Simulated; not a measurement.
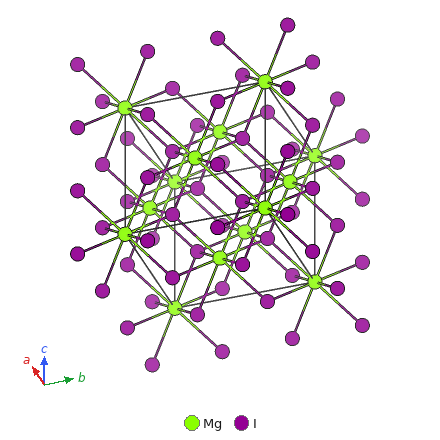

MgI₂ (space group Fm-3m, No. 225). Coordinates: the input geometry of an electronic-structure calculation (not necessarily at equilibrium); the starting structure was generated, so it need not be a known form of this composition.

Bonds are taken as I–Mg below 3.7 Å. Simplification: prune 0- and 1-connected atoms, fold 2-connected ones into links.

Q: What kind of net remains, and which atoms are its nodes?

A: A binodal (4,8)-connected, three-periodic net: I is a 4-connected node; Mg is an 8-connected node, in the ratio 2:1.

Q: Does the net have a name?

A: It is the flu net, known from fluorite.

Q: Is the net interpenetrated?

A: It is a single net, without interpenetration.

Q: Give the first six terms of the coordination sequence (nodes one, two, three … edges away).

A: I: 4, 22, 24, 82, 64, 182; Mg: 8, 12, 48, 42, 128, 92.

The simplified net, drawn on the atoms' positions. Nodes are coloured by element. Edges to nodes outside the piece are drawn as stubs.

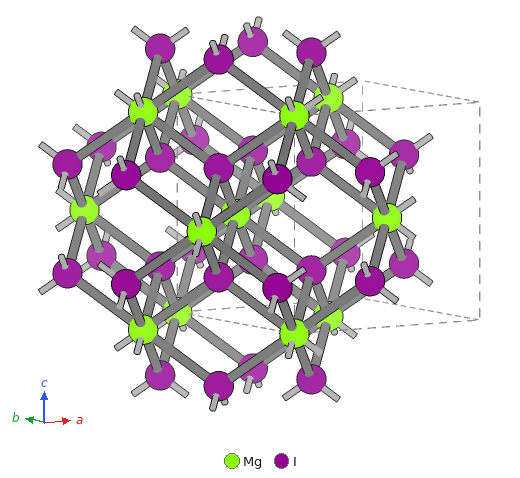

Cost: the HSE06 single point behind this (3 atoms in its input) took 1.7 min on 4 threads (processor not recorded). Launch command: `dft run input.yaml --threads 4 --pin off --max-ram 3686MiB --backend cpu --events-out ev --progress --plain --runs-dir out`. The program was a development build.
